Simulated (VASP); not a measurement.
Si: molecular dynamics (part 7 of 7)

The same run, continued: Si (disordered cell, 24 atoms in the cell); Kohn-Sham DFT of a periodic cell, PBE, VASP PAW PBE potentials, recommended, no spin polarisation (VASP 6.6.1); cutoff 520 eV, 1×1×1 k-mesh, fermi-dirac of 0.0862 eV. It belongs to a series of runs on one base structure; here: Langevin dynamics at 1000 K from the last frame before.

Geometry of the input (Å; fractional positions):
```
7.7191  -0.0444  0.0014
-0.0444  7.7823  0.2648
0.0014  0.2648  7.5276
Si 0.9432  0.8332  0.1578
Si 0.0786  0.3876  0.7158
Si 0.1843  0.7651  0.9135
Si 0.3998  0.9294  0.2168
Si 0.8830  0.6613  0.7195
Si 0.2988  0.5000  0.0451
Si 0.5073  0.1873  0.5607
Si 0.9046  0.2643  0.9595
Si 0.1056  0.7311  0.3660
Si 0.5385  0.6241  0.7056
Si 0.5540  0.6007  0.2158
Si 0.7775  0.4100  0.4574
Si 0.2558  0.6047  0.5866
Si 0.6301  0.2553  0.1377
Si 0.1872  0.1284  0.0518
Si 0.2383  0.0256  0.7362
Si 0.8484  0.5635  0.9904
Si 0.0228  0.4480  0.1968
Si 0.7109  0.0584  0.8039
Si 0.7930  0.0925  0.3313
Si 0.5360  0.8128  0.9434
Si 0.2522  0.2528  0.3328
Si 0.9721  0.9519  0.5982
Si 0.4632  0.3243  0.8238
```

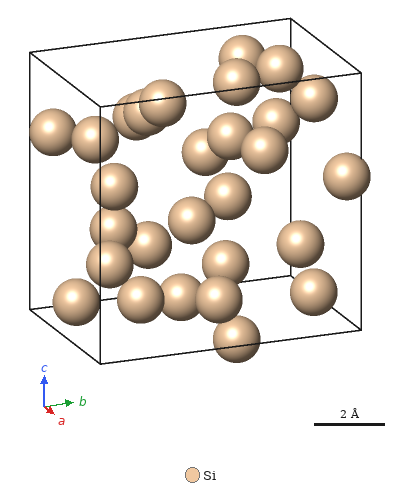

*The structure as given in the input (spheres-only view of the cell of the calculation, seen slightly off an axis).*

**Results in brief**

| quantity | value |
| --- | --- |
| outcome | finished |
| mean temperature over the second half | 1100 K |
| trajectory | 40 frames kept |
| electrons treated | 96 |
| potential energy (free energy of the electrons) (last step) | −115.1359 eV |
| Fermi energy of the self-consistent step (last step) | 6.761 eV |
| pressure (without the kinetic term) (last step) | −1.63 GPa |
| final volume (last step) | 451.64 Å³ |
| largest force (length of the vector) (last step) | 3.668 eV/Å |
| wall time | 23 min |
| peak memory | 0.55 GiB |

The k-point mesh is coarse for a cell of this size, so the results may not be converged.

Hardware: one MPI rank of Intel Xeon Platinum 8488C (Sapphire Rapids). The host was shared with other jobs.
